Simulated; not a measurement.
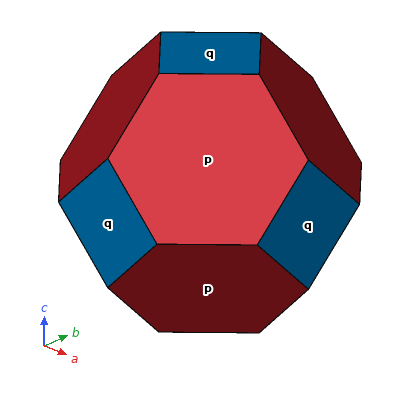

BFDH (Bravais–Friedel–Donnay–Harker) growth shape, computed from the cell and space group alone: each face lies at a distance from the centre proportional to 1/d(hkl), with d taken for the first order that the space group does not extinguish. It ignores bonding, solvent and kinetics. Faces of one form share a colour. Cell of Co: space group Fm-3m (No. 225), a = 3.542 Å, b = 3.542 Å, c = 3.542 Å, α = 90.00°, β = 90.00°, γ = 90.00°. Geometry: the structure of a calculation's input, shown in its standard cell. It was generated, so it need not be a known form of this composition. Forms under 0.4 % of the area are left out.

Index the forms that can be seen.

Answer. red (p): {111} (d = 2.04 Å, 78 % of the area); blue (q): {200} (d = 1.77 Å, 22 % of the area).

Cost: the PBE single point behind this needed 0.59 s on 4 threads (processor not recorded). The program was a development build.
